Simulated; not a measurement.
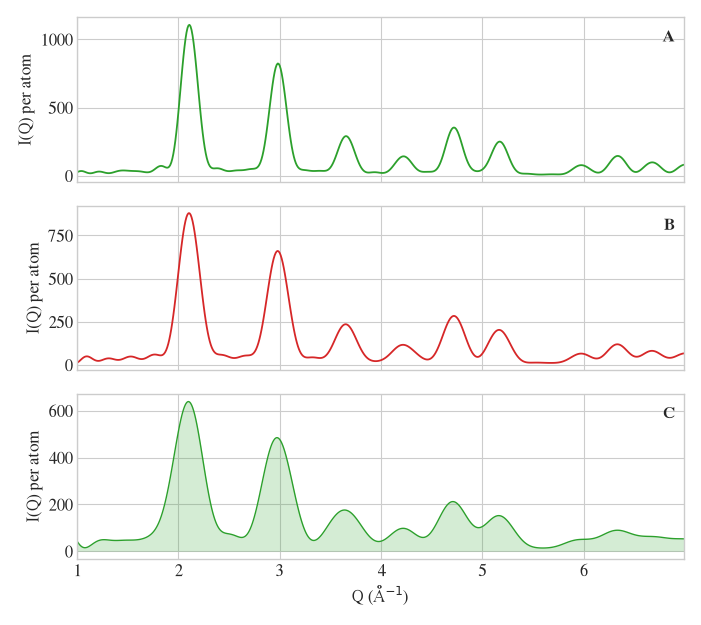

X-ray scattering of spheres cut from the crystal structure of Sc (Pm-3m, a = 2.973 Å, b = 2.973 Å, c = 2.973 Å, α = 90.00°, β = 90.00°, γ = 90.00°), calculated atom by atom with the Debye equation (B = 0.5 Å², no relaxation of the surface). It is based on the input geometry of an electronic-structure calculation (not necessarily at equilibrium); the starting structure was generated, so it need not be a known form of this composition.

The spheres are 20, 28 and 36 Å across. Which curve is which?

Answer. curve A: 36 Å (925 atoms); curve B: 28 Å (461 atoms); curve C: 20 Å (171 atoms). Peak widths go roughly as 2π/D, so the largest sphere has the sharpest peaks.

Index the main peaks of the largest sphere.

Answer. Q ≈ 2.11 Å⁻¹: 100; Q ≈ 2.98 Å⁻¹: 110; Q ≈ 3.66 Å⁻¹: 111; Q ≈ 4.22 Å⁻¹: 200; Q ≈ 4.72 Å⁻¹: 210; Q ≈ 5.17 Å⁻¹: 211.

Timing: the run behind this took 3.4 s of wall time on one thread of Intel Xeon Platinum 8259CL (Skylake/Cascade Lake). The host was shared with other jobs. The program was a development build.
